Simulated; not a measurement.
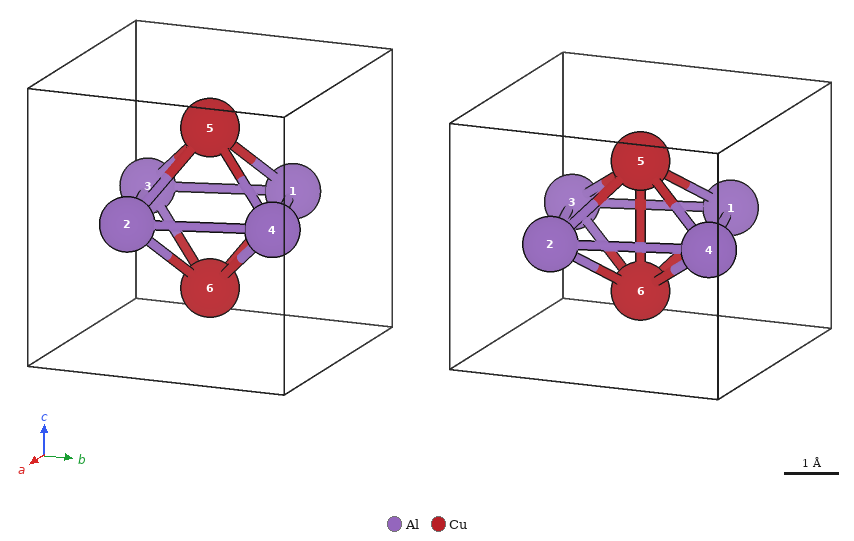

Two geometries of solid Al2Cu (a generated structure, set up in P4/m), drawn at one scale. One is the start of a relaxation, the other its converged end. Style: ball-and-stick. Shown: the cell of the calculation, slightly off an axis.

Theory: DFT PBE, scalar-relativistic, plane waves, PAW. Set-up: plane-wave cutoff 420 eV; k-point mesh 8 × 8 × 8; occupations gaussian; smearing width 0.1 eV; no spin polarisation; cell and atoms relaxed; force threshold 0.01 eV/Å; at most 80 steps.

Which one is relaxed?

Answer. The right one is the relaxed one. After 9 accepted moves (10 points after the start) the energy has fallen by 11.0 meV per atom. The largest force component goes from 0.22 to 0.0017 eV/Å. Pressure: 0.56 GPa at the start and 0.02 GPa at the end. The SCF was repeated once at an unchanged geometry on a basis and grid sized afresh for the cell, which shifted the energy by 0.1 meV per atom at most. The largest moves relative to the cell, 0.12 Å, are those of Cu5 and Cu6. Cu6 goes along +c. By element the largest moves are Cu 0.12 Å, Al 0.08 Å. The volume changes by −3.0 %, with a = b 5.233 → 5.477 Å (+4.7 %), c 5.416 → 4.797 Å (−11.4 %). Some distances before and after: Cu5–Cu6 3.128 → 2.532 Å, Al1–Al3 2.756 → 3.003 Å, Al1–Al2 2.700 → 2.778 Å, Al1–Al3 (another image) 2.665 → 2.693 Å. New near contacts form, among them: Cu5–Cu6 (3.13 → 2.53 Å). Among the angles between lasting bonds that change: Al1–Cu5–Al2 102.5° → 118.4°, Al1–Cu5–Cu6 128.8° → 120.8°, Al1–Cu5–Al3 66.9° → 74.8°. The space group stays P4/m (No. 83). Cost: 4 min on 1 thread of Intel(R) Xeon(R) Platinum 8488C (Sapphire Rapids) (shared host), peak memory 0.62 GiB.
